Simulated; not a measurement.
WSe₄

The calculation's input:

```
crystal:
  lattice:
    - [-3.0806424445, 3.0806424445, 3.0806424445]
    - [3.0806424445, -3.0806424445, 3.0806424445]
    - [3.0806424445, 3.0806424445, -3.0806424445]
  atoms:
    - { symbol: W, position: [0.0, 0.0, 0.0], spin: 1.44 }
    - { symbol: Se, position: [0.5, 0.5, 0.5] }
    - { symbol: Se, position: [0.0, 0.0, 0.5] }
    - { symbol: Se, position: [0.0, 0.5, 0.0] }
    - { symbol: Se, position: [0.5, 0.0, 0.0] }
basis:
  ecutwfc: 420
kpoints:
  mp_grid: { grid: [10, 10, 10] }
hamiltonian:
  xc: pbe
scf:
  occupations: { method: gaussian, width: 0.1 }
output:
  forces: true
  stress: true
  eigenvalues: true
  populations: true
  write_density: true
  write_potential: true
  elf: true
  volumetric_format: npy
magnetization:
  spin_polarized: true
relax:
  adjacent_minimum: "off"
  f_tol: 0.01
  max_steps: 80
  cell: { stress_tol: 0.05 }
```

Launched as:

```sh
dft run input.yaml --threads 1 --pin off --max-ram 2560MiB --backend cpu --events-out ev --progress --plain --runs-dir out
```

Below, planes, directions and counts refer to the conventional cell (a = 6.14 Å, b = 6.14 Å, c = 6.14 Å, α = 90.00°, β = 90.00°, γ = 90.00°).

The fields are those of the relaxed geometry.

Space group Im-3m; a structure generated by program, which may or may not match a known phase; spin-polarised.

All numbers below come from an electronic-structure code, DFT PBE, scalar-relativistic, plane waves, PAW.

In a PAW calculation such maps are meaningful between the atoms, not at the nuclei.

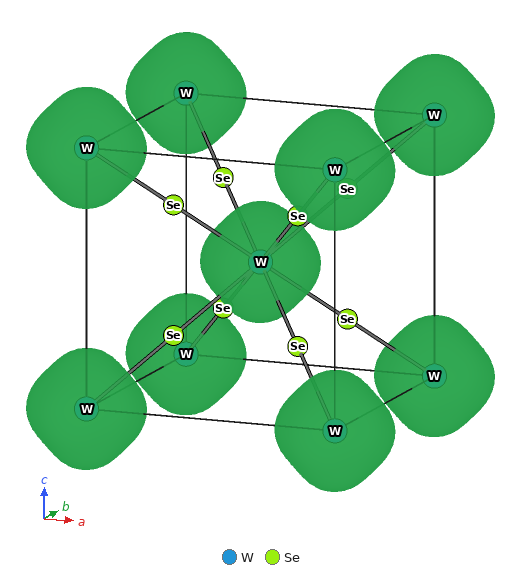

Figure 1. Isosurfaces of the spin density at +0.03 (green) and −0.03 e/Å³ (red), seen slightly off an axis. Sticks mark near contacts.

Q: Which atoms carry the moments, and with what signs?

A: The largest spin moments sit on W: +0.8 μB (×2) in one cell of 10 atoms: parallel main moments, as the calculation's own cell holds one site of this kind. The cell of the calculation (5 atoms) carries 1.0 μB of net spin moment. Only one sign reaches the isovalue.

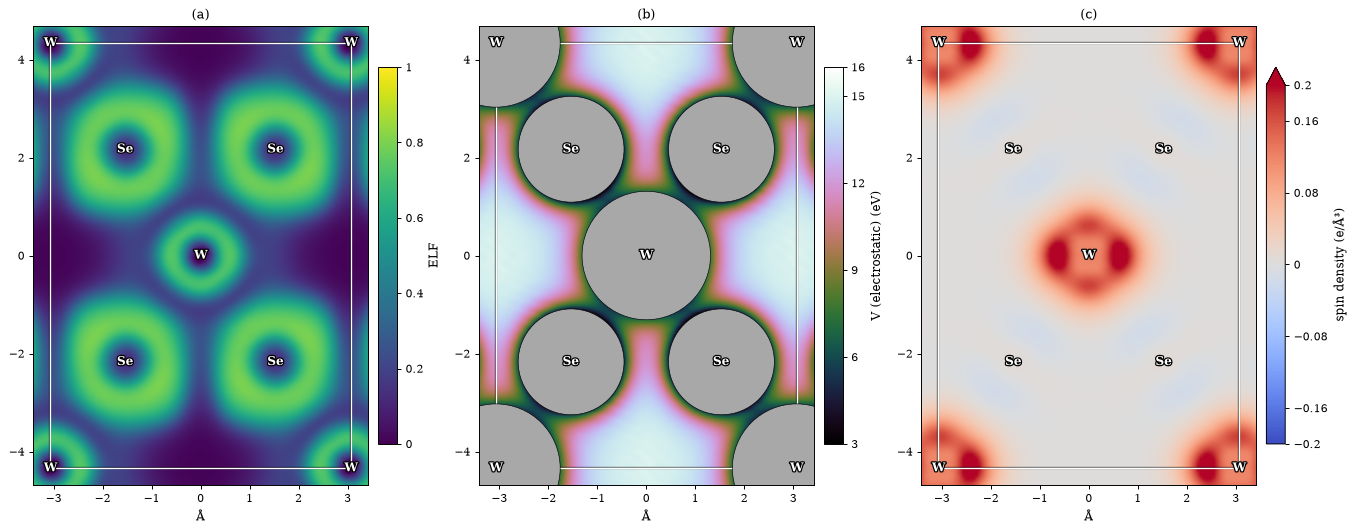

Figure 2. (a) ELF; (b) electrostatic potential energy of an electron; (c) magnetisation density (up minus down) on the (11̄0) plane of the conventional cell. Grey discs cover the atomic cores in the potential map.

Q: Interpret the plot.

A: The plane passes through W and Se nuclei. W–Se (2.66 Å): the ELF is about 0.40 at the midpoint. The features right at W lie inside the PAW spheres, where the map follows smoothed inner orbitals and isn't to be read closely.

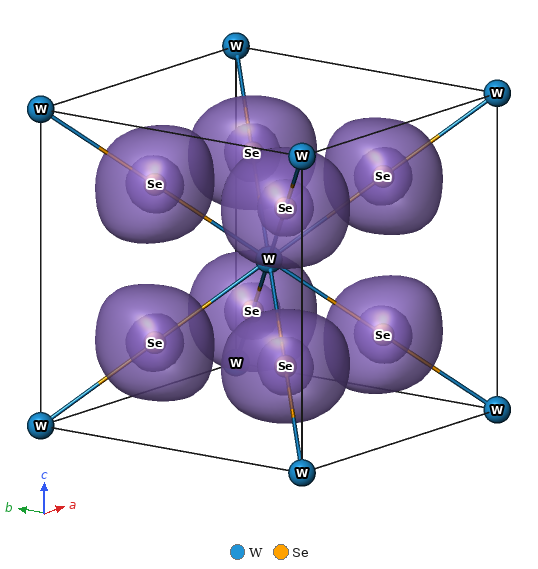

Figure 3. Isosurface of the ELF at 0.65 (purple), seen at an oblique angle. Core shells and regions of very low density are left out. Sticks mark near contacts.

Q: Where are the electrons localised?

A: The ELF exceeds this value in eight regions wrapped around Se (the valence shell of each), counted in one cell of 10 atoms. Regions shared between cells count once.

Q: Does the calculation give a band gap?

A: It has no gap at the Fermi level in this calculation; for some compounds with open d or f shells that is a failure of the functional, or of the magnetic order tried, and not a property.

Time and hardware: the PBE cell relaxation behind this (5 atoms in its input) needed 3.3 min of wall time on one thread of Intel Xeon Platinum 8375C (Ice Lake), with a peak memory of 0.73 GiB. The host was shared, and the program was a development build.
